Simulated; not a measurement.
**What a change does: single-point calculation on BN**

System: BN (4 atoms in the cell).
Method of run A: DFT, PBE, plane waves, PAW, no spin polarisation.

The structure was built on a prototype by a generator. The geometry comes from this level: r2SCAN (a point of a series of volumes). Text and figures count atoms from 1; the logs count them from 0 in places.

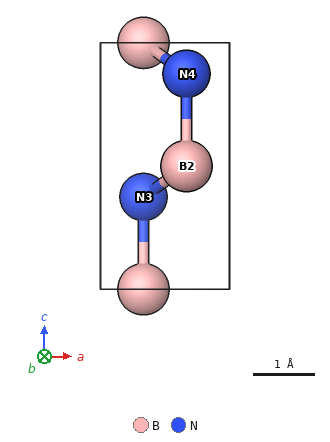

**Figure 1.** The input geometry (ball-and-stick view of the cell of the calculation, along the b axis; atoms are numbered from 1 in the order of the input). Near neighbours in the crystal (not all of them lie inside the picture): B has 4 N at 1.52 to 1.53 Å; N has 4 B at 1.52 to 1.53 Å.

The input, run A:
```yaml
crystal:
  lattice:
    - [2.4742173414, 0.0, 0.0]
    - [-1.2371086707, 2.1427350721, 0.0]
    - [0.0, 0.0, 4.0924741727]
  atoms:
    - { symbol: B, position: [0.3333333333, 0.6666666667, 0.0002034648] }
    - { symbol: B, position: [0.6666666667, 0.3333333333, 0.5002034648] }
    - { symbol: "N", position: [0.3333333333, 0.6666666667, 0.3747965352] }
    - { symbol: "N", position: [0.6666666667, 0.3333333333, 0.8747965352] }
kpoints:
  mp_grid: { grid: [6, 6, 2] }
hamiltonian:
  xc: pbe
scf:
  occupations: { method: fermi_dirac, width: 0.02 }
  n_extra_bands: 5
output:
  forces: true
  stress: true
  eigenvalues: true
basis:
  ecutwfc: 260
```

Command:
```bash
dft run input.yaml --threads 2 --pin off --max-ram 2764MiB --backend cpu --events-out ev --progress --plain --runs-dir out
```

Hardware: 2 threads of Arm Neoverse V1, 24 GiB of memory available, shared host.

Output, shortened to warnings, some set-up lines, iterations and results (run A):
```
Warning: basis.ecutwfc = 260 eV is below the records' recommended 420 eV, and the density's cutoff is lower with it unless basis.ecutrho_ratio is high enough to keep the records' density cutoff: compare with a run at a higher cutoff
Basis set: ecut = 260 eV, 209 PW (Γ), exchange–correlation on 30×30×48 points (8 copies of the dense FFT grid, shifted against one another)
Symmetry: 12 space group operations
k-points: 14 of 72
Initial density: superposition of atomic densities (neutral atoms: chi_scale 0, normalization atom), corrected by the library's trained network
[...]
SCF iter   1: F=—  HF=-1082.519118 eV  |F-HF|=—  |Δ(HF+E_count)|=         —  Δρ=3.30e-2  dr2=7.84e-2  ethr=1.77e-3  ⟨swp⟩=5.4  Hψ=1004  notcnv=0
SCF iter   2: F=—  HF=-1082.504998 eV  |F-HF|=—  |Δ(HF+E_count)|=   1.41e-2  Δρ=1.24e-2  dr2=9.48e-3  ethr=4.90e-4  ⟨swp⟩=2.7  Hψ=445  notcnv=0  defer=13
SCF iter   3: F=—  HF=-1082.507672 eV  |F-HF|=—  |Δ(HF+E_count)|=   2.67e-3  Δρ=5.69e-3  dr2=1.16e-3  ethr=5.93e-5  ⟨swp⟩=2.6  Hψ=306  notcnv=0  defer=13
SCF iter   4: F=—  HF=-1082.508909 eV  |F-HF|=—  |Δ(HF+E_count)|=   1.24e-3  Δρ=3.16e-4  dr2=7.87e-6  ethr=7.28e-6  ⟨swp⟩=2.9  Hψ=334  notcnv=0  defer=13
SCF iter   5: F=—  HF=-1082.508943 eV  |F-HF|=—  |Δ(HF+E_count)|=   3.37e-5  Δρ=2.98e-5  dr2=6.84e-8  ethr=4.92e-8  ⟨swp⟩=2.4  Hψ=280  notcnv=0  defer=13
SCF iter   6: F=-1082.508943 eV  HF=-1082.508943 eV  |F-HF|=5.28e-10  |Δ(HF+E_count)|=   4.71e-8  Δρ=3.85e-6  dr2=1.37e-9  ethr=4.28e-10  ⟨swp⟩=5.4  Hψ=775  notcnv=0
SCF 1 converged in 6 iterations: F = -1082.508943 eV  dr2 = 1.37e-9
SCF converged after 6 iterations
Free energy (F): -1082.508943 eV
Harris-Foulkes:  -1082.508943 eV  (|F-HF|=5.28e-10)
Internal energy: -1082.508943 eV  (E = F + TS)
E sigma→0 (E₀):  -1082.508943 eV
Fermi energy:    15.339303 eV
--- Per-component energies (eV) ---
  E_band       = 68.668957
  E_kinetic    = 387.061188
  E_local      = -332.099980  (includes V_loc(G=0)·N_el)
  E_nonlocal   = 108.508781
  E_hartree    = 93.688539
  E_xc         = -191.567937
  E_vxc        = -238.551279  (∫ρ·V_xc dr)
  E_paw        = -411.646346  (= ΣΔE_a)
  E_vpaw       = -43.629874  (= ΣTr[D̂ρ^β])
  E_aug_tail   = 0.002821  (compensation charges beyond the density's cutoff)
  E_ewald      = -736.456009
  E_smearing   = -0.000000  (= −TS)
  E_closure    = -0.000000  (closes the sum)
  Σ components = -1082.508943   (vs F -1082.508943, Δ=0.00e0)
--- Forces (eV/Å), atoms counted from 1 ---
  atom   1  B      0.00000000    -0.00000000     0.06656795
  atom   2  B      0.00000000     0.00000000     0.06656795
  atom   3  N      0.00000000     0.00000000    -0.06654577
  atom   4  N      0.00000000    -0.00000000    -0.06654577
  max |Σ_I F_I| component: 4.44e-5 eV/Å
--- Stress (GPa, compression-positive) ---
       54.665198       0.000000       0.000000
        0.000000      54.665198       0.000000
       -0.000000       0.000000      59.781069
  P = ⅓ Tr σ = 56.3705 GPa (563.705 kbar)
```

For run B the input was changed thus:
```diff
-    - [2.4742173414, 0.0, 0.0]
-    - [-1.2371086707, 2.1427350721, 0.0]
-    - [0.0, 0.0, 4.0924741727]
+    - [2.5095680795, 0.0, 0.0]
+    - [-1.2547840398, 2.1733497093, 0.0]
+    - [0.0, 0.0, 4.1509459893]
```

What does this change do to the results?

With the same functional and potentials, run B lies 64.3 meV per atom lower. The gap on the mesh goes from 5.06 to 5.19 eV. The pressure goes from 56.37 to 30.88 GPa. The largest force goes from 0.067 to 0.023 eV/Å. The volume per atom goes from 5.42 to 5.66 Å³. The cell is scaled evenly with the atoms at fixed fractional positions, so −ΔP/Δ ln V estimates the bulk modulus midway between the two volumes: about 600 GPa. The number of SCF iterations is the same. The plane waves at Γ go from 209 to 233.

Output, shortened to warnings, some set-up lines, iterations and results (run B):
```
Warning: basis.ecutwfc = 260 eV is below the records' recommended 420 eV, and the density's cutoff is lower with it unless basis.ecutrho_ratio is high enough to keep the records' density cutoff: compare with a run at a higher cutoff
Basis set: ecut = 260 eV, 233 PW (Γ), exchange–correlation on 30×30×48 points (8 copies of the dense FFT grid, shifted against one another)
Symmetry: 12 space group operations
k-points: 14 of 72
Initial density: superposition of atomic densities (neutral atoms: chi_scale 0, normalization atom), corrected by the library's trained network
[...]
SCF iter   1: F=—  HF=-1082.773389 eV  |F-HF|=—  |Δ(HF+E_count)|=         —  Δρ=3.11e-2  dr2=7.32e-2  ethr=1.77e-3  ⟨swp⟩=5.4  Hψ=966  notcnv=0
SCF iter   2: F=—  HF=-1082.762100 eV  |F-HF|=—  |Δ(HF+E_count)|=   1.13e-2  Δρ=1.19e-2  dr2=9.65e-3  ethr=4.57e-4  ⟨swp⟩=2.6  Hψ=437  notcnv=0  defer=14
SCF iter   3: F=—  HF=-1082.764598 eV  |F-HF|=—  |Δ(HF+E_count)|=   2.50e-3  Δρ=5.62e-3  dr2=1.17e-3  ethr=6.03e-5  ⟨swp⟩=2.6  Hψ=306  notcnv=0  defer=14
SCF iter   4: F=—  HF=-1082.765927 eV  |F-HF|=—  |Δ(HF+E_count)|=   1.33e-3  Δρ=5.40e-4  dr2=1.10e-5  ethr=7.34e-6  ⟨swp⟩=2.9  Hψ=334  notcnv=0  defer=14
SCF iter   5: F=—  HF=-1082.765983 eV  |F-HF|=—  |Δ(HF+E_count)|=   5.55e-5  Δρ=4.17e-5  dr2=1.26e-7  ethr=6.86e-8  ⟨swp⟩=2.8  Hψ=298  notcnv=0  defer=14
SCF iter   6: F=-1082.765983 eV  HF=-1082.765983 eV  |F-HF|=3.04e-10  |Δ(HF+E_count)|=   1.35e-7  Δρ=3.51e-6  dr2=1.47e-9  ethr=6.25e-10  ⟨swp⟩=7.9  Hψ=837  notcnv=0
SCF 1 converged in 6 iterations: F = -1082.765983 eV  dr2 = 1.47e-9
SCF converged after 6 iterations
Free energy (F): -1082.765983 eV
Harris-Foulkes:  -1082.765983 eV  (|F-HF|=3.04e-10)
Internal energy: -1082.765983 eV  (E = F + TS)
E sigma→0 (E₀):  -1082.765983 eV
Fermi energy:    14.635720 eV
--- Per-component energies (eV) ---
  E_band       = 60.656975
  E_kinetic    = 381.557941
  E_local      = -340.514232  (includes V_loc(G=0)·N_el)
  E_nonlocal   = 107.811063
  E_hartree    = 95.831452
  E_xc         = -190.216052
  E_vxc        = -236.781187  (∫ρ·V_xc dr)
  E_paw        = -411.156898  (= ΣΔE_a)
  E_vpaw       = -43.082650  (= ΣTr[D̂ρ^β])
  E_aug_tail   = 0.002751  (compensation charges beyond the density's cutoff)
  E_ewald      = -726.082007
  E_smearing   = -0.000000  (= −TS)
  E_closure    = 0.000000  (closes the sum)
  Σ components = -1082.765983   (vs F -1082.765983, Δ=0.00e0)
--- Forces (eV/Å), atoms counted from 1 ---
  atom   1  B      0.00000000     0.00000000     0.02290233
  atom   2  B      0.00000000    -0.00000000     0.02290233
  atom   3  N      0.00000000     0.00000000    -0.02288587
  atom   4  N      0.00000000    -0.00000000    -0.02288587
  max |Σ_I F_I| component: 3.29e-5 eV/Å
--- Stress (GPa, compression-positive) ---
       28.913547       0.000000       0.000000
        0.000000      28.913547       0.000000
        0.000000       0.000000      34.827000
  P = ⅓ Tr σ = 30.8847 GPa (308.847 kbar)
```

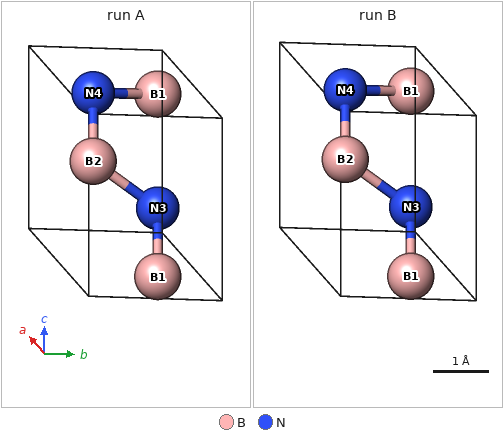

**Figure 2.** The two input geometries at one scale (ball-and-stick view of the cell of the calculation, seen at an oblique angle). No atom moves by more than 0.005 Å relative to the cell. Cell: a = b 2.474 → 2.510 Å (+1.4 %), c 4.092 → 4.151 Å (+1.4 %). Volume +4.3 %. Among the contacts that change: B1–N3 1.533 → 1.555 Å, B1–N4 1.518 → 1.540 Å.

The two runs side by side:

| quantity | run A | run B |
| --- | --- | --- |
| outcome | converged | converged |
| free energy per atom (eV) | −270.6272 | −270.6915 |
| gap on the mesh (eV) | 5.06 | 5.19 |
| pressure (GPa) | 56.37 | 30.88 |
| volume per atom (Å³) | 5.42 | 5.66 |
| largest force (eV/Å) | 0.067 | 0.023 |
| SCF iterations | 6 | 6 |
| irreducible k-points | 14 | 14 |
| plane waves at Γ | 209 | 233 |

For both runs: Warnings: the cutoff is below the recommended one. The k-point mesh may be coarse for a cell of this size, so the results may not be converged.
